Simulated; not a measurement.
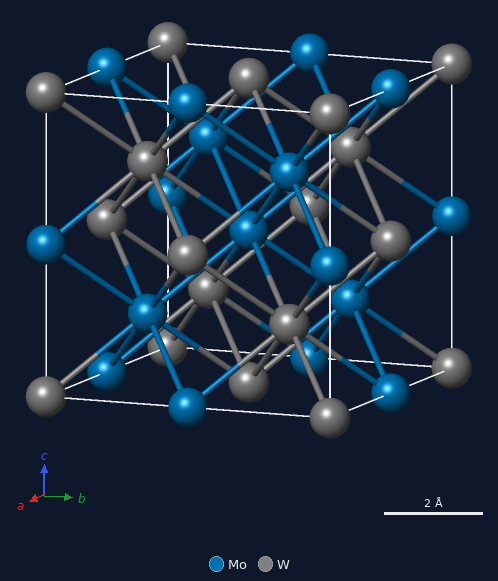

Lattice vibrations of crystalline MoW (a generated structure), space group Fd-3m (No. 227), at the zone centre. The picture is a ball-and-stick view of the conventional cell (4 times the calculation's cell), seen slightly off an axis. Lengths and directions refer to the drawn axes.

These are results of DFT PBE, scalar-relativistic, plane waves, PAW, not measurements. (plane-wave cutoff 420 eV; k-point mesh 12 × 12 × 12; occupations fermi dirac; smearing width 0.15 eV; no spin polarisation)

The frequencies depend somewhat on the k-mesh and the smearing.

**Give the spectrum at this point.**

The calculation's cell holds 4 atoms, so there are 9 optical modes, in 3 levels. The optical modes span 2T₂g + T₁u. No level is unstable.

| level | symmetry | frequency (cm⁻¹) | activity |
| --- | --- | --- | --- |
| 1 | T₂g | 163 | Raman-active |
| 2 | T₁u | 197 | infrared-active |
| 3 | T₂g | 205 | Raman-active |

The crystal is a metal, so free carriers screen the infrared response.

The displacement patterns (one member of each degenerate set):

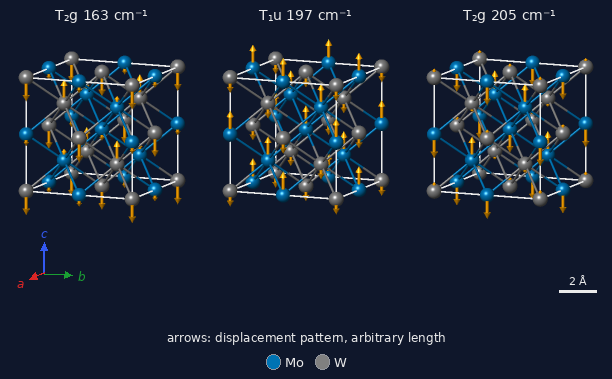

The PBE phonon run behind this took 33 min of wall time on one thread of Intel Xeon at 2.5 GHz (Skylake/Cascade Lake), with a peak memory of 1.9 GiB. The command was `dft run input.yaml --threads 1 --pin off --max-ram 2560MiB --backend cpu --events-out ev --progress --plain --runs-dir out`. The host was shared with other jobs. The program was a development build.
